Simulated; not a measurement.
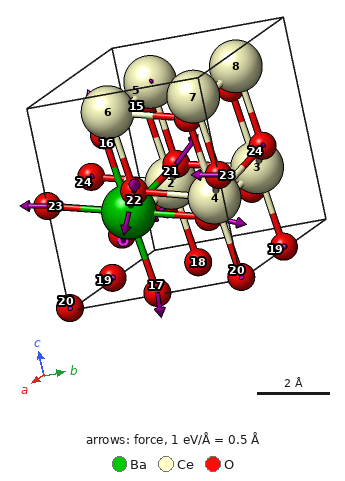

Starting geometry of a defect cell of composition BaCe₇O₁₆ with the computed forces as purple arrows. The picture is a ball-and-stick view of the cell of the calculation, reduced to other axes (origin shifted), seen slightly off an axis. Lengths and directions refer to the drawn axes.

These are results of DFT r2SCAN, scalar-relativistic, plane waves, PAW, not measurements. (plane-wave cutoff 500 eV; k-point mesh 2 × 2 × 2; occupations gaussian; smearing width 0.02 eV; no spin polarisation; atoms relaxed in a fixed cell; force threshold 0.03 eV/Å; at most 40 steps)

Is this structure relaxed? If not, where do the atoms go?

It isn't relaxed: the largest force vector, on an O atom, is 2.76 eV/Å. The atoms end up moving mostly along the starting forces (cosine between the two patterns 0.93). An O atom moves most: 0.26 Å roughly along [−3 1 1]. Largest moves by element: O 0.26 Å, Ba 0.04 Å. Ce stays in place. The lattice vectors keep their values. Among the contacts that change: Ba–O 2.270 → 2.554 Å, Ba–O 2.340 → 2.554 Å, Ba–O 2.362 → 2.554 Å, Ba–O 2.389 → 2.554 Å. Among the angles between lasting bonds that change: Ba–O–Ce 112.2° → 104.8°, Ce–O–Ce 107.1° → 113.7°, Ba–O–Ce 110.7° → 104.8°. The energy falls by 1.663 eV per cell of the calculation in 3 geometry steps. The largest force component goes from 1.8 to 0.01 eV/Å. Cost: 91 s on 8 threads of Intel(R) Xeon(R) Processor @ 2.70GHz, with other jobs on the host, peak memory 2.9 GiB.

Limits of the set-up: the k-point mesh is coarse for a cell with partly filled bands; the periodic images lie only 7.7 Å apart, so the values are limited by the cell's size; 4f states are treated without a Hubbard U.
